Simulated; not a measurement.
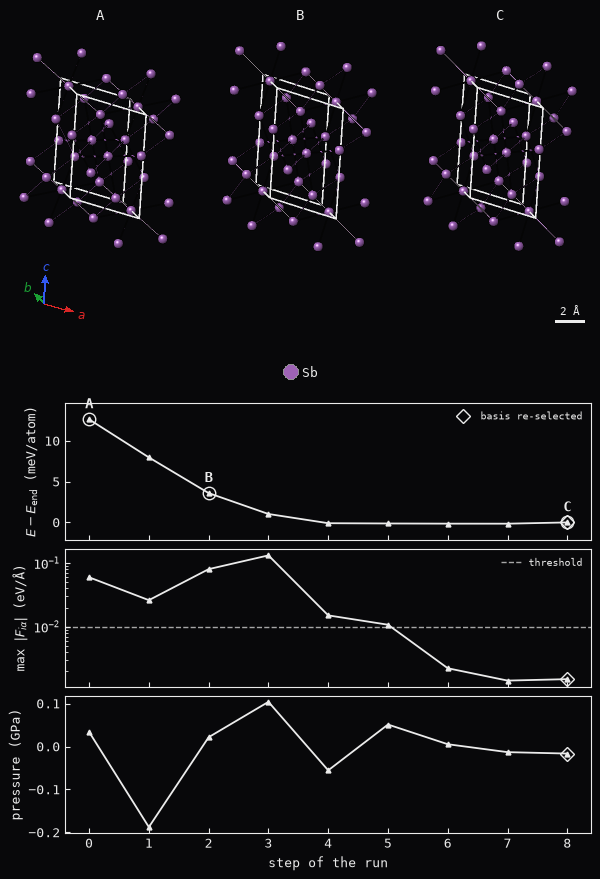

Frames of a relaxation of crystalline Sb (a generated structure, set up in C2/c), marked on the history of the run. Style: ball-and-stick. Shown: the cell of the calculation, slightly off an axis.

Theory: DFT PBE, scalar-relativistic, plane waves, PAW.

Input
```yaml
crystal:
  lattice:
    - [3.3635771806, -3.8025992857, 0.0]
    - [3.3635771806, 3.8025992857, 0.0]
    - [-3.2944696033, 0.0, 7.4718211433]
  atoms:
    - { symbol: Sb, position: [0.1226525979, 0.3814654805, 0.360994818] }
    - { symbol: Sb, position: [0.6185345195, 0.8773474021, 0.139005182] }
    - { symbol: Sb, position: [0.8773474021, 0.6185345195, 0.639005182] }
    - { symbol: Sb, position: [0.3814654805, 0.1226525979, 0.860994818] }
    - { symbol: Sb, position: [0.0, 0.5, 0.0] }
    - { symbol: Sb, position: [0.5, 0.0, 0.5] }
basis:
  ecutwfc: 420
kpoints:
  mp_grid: { grid: [8, 8, 6] }
hamiltonian:
  xc: pbe
scf:
  occupations: { method: gaussian, width: 0.1 }
output:
  forces: true
  stress: true
  eigenvalues: true
relax:
  adjacent_minimum: "off"
  f_tol: 0.01
  max_steps: 80
  cell: { stress_tol: 0.05 }
```

Launched with:
```bash
dft run input.yaml --threads 1 --pin off --max-ram 2560MiB --backend cpu --events-out ev --progress --plain --runs-dir out
```

> Describe the path.

The largest moves relative to the cell, 0.18 Å, are those of Sb1, Sb2, Sb3 and Sb4. Sb3 goes along [3 −2 2]. The drawn cell changes as follows: a = b 5.077 → 4.867 Å (−4.1 %), c 8.166 → 8.680 Å (+6.3 %), α 105.5° → 107.1°, β 105.5° → 107.1°, γ 97.0° → 91.9°; the volume changes by −2.6 %. Some distances before and after: Sb1–Sb3 2.927 → 2.998 Å, Sb1–Sb2 3.135 → 3.066 Å, Sb1–Sb6 3.207 → 3.153 Å, Sb1–Sb5 3.082 → 3.096 Å. Among the angles between lasting bonds that change: Sb3–Sb1–Sb5 123.9° → 139.0°, Sb3–Sb1–Sb6 107.2° → 92.6°, Sb1–Sb6–Sb4 94.3° → 102.2°. The space group stays C2/c (No. 15). After 7 accepted moves (8 points after the start) the energy has fallen by 12.6 meV per atom. The largest force component goes from 0.06 to 0.0015 eV/Å. The pressure goes from 0.03 to −0.02 GPa. The SCF was repeated once at an unchanged geometry on a basis and grid sized afresh for the cell, which shifted the energy by 0.2 meV per atom at most. The run took 11 min on 1 thread of Arm Neoverse V1, with other jobs on the host, peak memory 0.96 GiB. Energy changes below include the shifts from bases selected anew. From step 0 to 2: Sb atoms move most (0.14 Å), volume −2.0 %, energy −9.0 meV per atom. From step 2 to 8: Sb atoms move most (0.05 Å), volume −0.6 %, energy −3.6 meV per atom.

| step | E − E(0), meV/atom | largest force component, eV/Å | pressure, GPa | volume, Å³/atom | note |
| --- | --- | --- | --- | --- | --- |
| 0 | 0.00 | 0.0600 | 0.03 | 31.856 |  |
| 1 | -4.67 | 0.0262 | -0.19 | 31.890 |  |
| 2 | -9.05 | 0.0806 | 0.02 | 31.206 |  |
| 3 | -11.61 | 0.1328 | 0.10 | 31.090 |  |
| 4 | -12.74 | 0.0151 | -0.06 | 31.059 |  |
| 5 | -12.77 | 0.0108 | 0.05 | 31.005 |  |
| 6 | -12.79 | 0.0022 | 0.01 | 30.990 |  |
| 7 | -12.80 | 0.0014 | -0.01 | 31.028 |  |
| 8 | -12.64 | 0.0015 | -0.02 | 31.028 | same geometry, new basis |
